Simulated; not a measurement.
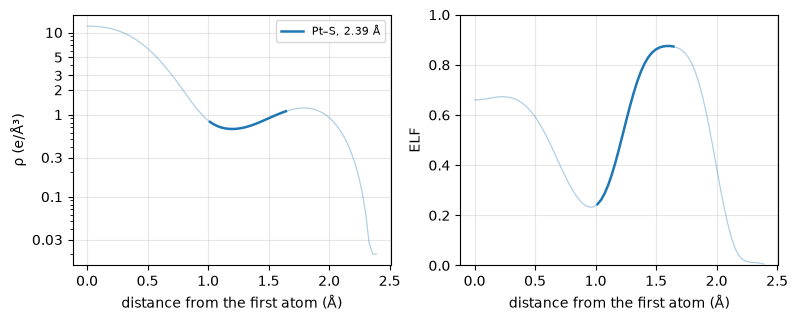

The picture shows: PtS$_{2}$. Valence pseudo-density and electron localisation function along straight lines between neighbouring atoms. Thin, pale parts lie inside the atomic spheres.

Space group R-3m; a structure generated by program, which may or may not match a known phase.

These are results of DFT PBE+D3(BJ), scalar-relativistic, plane waves, PAW, not measurements.

Core electrons are frozen (PAW), and the valence fields are smoothed inside the atomic spheres.

```xyz
9
Lattice="3.5435 0.0000 0.0000 -1.7718 3.0688 0.0000 0.0000 0.0000 16.0086" Properties=species:S:1:pos:R:3 pbc="T T T"
Pt    0.0000    0.0000    0.0000
Pt    1.7718    1.0229    5.3362
Pt    0.0000    2.0459   10.6725
S     1.7718    1.0229    1.2355
S     0.0000    2.0459    6.5717
S     0.0000    0.0000   11.9080
S     0.0000    0.0000    4.1006
S     1.7718    1.0229    9.4369
S     0.0000    2.0459   14.7731
```

What can be read from the curves?

Answer. Pt–S (2.39 Å): ρ is about 0.67 e/Å³ halfway; the ELF peaks at about 0.90 in the valence shell of S, 0.8 Å from its nucleus, and is about 0.45 at the midpoint.

The PBE+D3(BJ) cell relaxation behind this (3 atoms in its input) took 20 s on one thread of Intel Xeon Platinum 8559C (Emerald Rapids), with a peak memory of 0.46 GiB. Launch command: `dft run input.yaml --threads 1 --pin off --max-ram 2048MiB --backend cpu --events-out ev --progress --plain --runs-dir out`. The host was shared, so the time is rough. The program was a development build.
